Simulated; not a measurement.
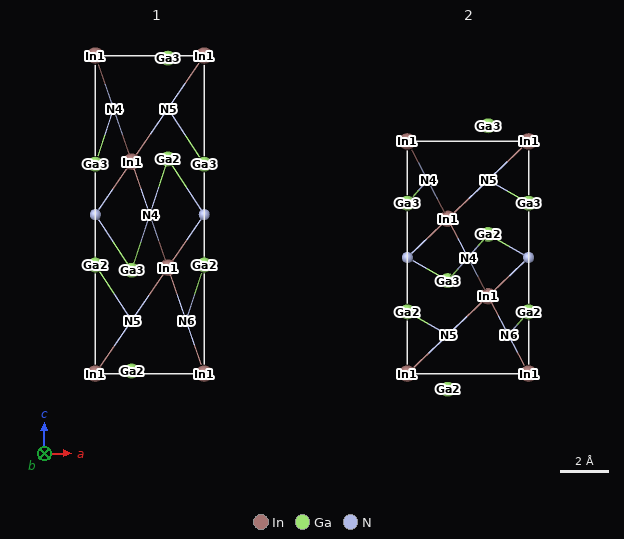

Two geometries of solid InGa₂N₃ (a generated structure, set up in R-3m) (coarse preliminary run), drawn at one scale. One is the start of a relaxation, the other its converged end. The picture is a ball-and-stick view of the conventional cell (3 times the calculation's cell), seen along the b axis. Lengths and directions refer to the drawn axes.

Theory: DFT PBE, scalar-relativistic, plane waves, PAW. Settings: plane-wave cutoff 420 eV; k-point mesh 6 × 6 × 6; occupations gaussian; smearing width 0.1 eV; no spin polarisation; cell and atoms relaxed; force threshold 0.04 eV/Å; at most 70 steps.

> Which geometry has the lower energy?

Structure 2 is the relaxed one. After 12 accepted moves (14 points after the start) the energy has fallen by 1076 meV per atom. The largest force component goes from 0.81 to 0.0093 eV/Å. Pressure: −12.75 GPa at the start and 0.14 GPa at the end. At 2 points the geometry stayed and the basis and grid were re-selected for the new cell (energy shift of 11.2 meV per atom at most each time). The largest moves relative to the cell, 0.74 Å, are those of Ga2 and Ga3. Ga3 goes along +c. N and In stay in place. Cell: a = b 5.282 → 5.882 Å (+11.4 %), c 13.366 → 9.759 Å (−27.0 %). Volume −9.5 %. Some distances before and after: In1–Ga2 4.565 → 2.596 Å, Ga2–N4 2.791 → 1.955 Å, In1–N4 2.700 → 2.351 Å. The space group stays R-3m (No. 166).

The PBE cell relaxation behind this (6 atoms in its input) took 82 s (wall time) on one thread of Intel Xeon Platinum 8488C (Sapphire Rapids), with a peak memory of 0.52 GiB. Command: `dft run input.yaml --threads 1 --pin off --max-ram 2560MiB --backend cpu --events-out ev --progress --plain --runs-dir out`. The host was shared, so the time is rough. The program was a development build.
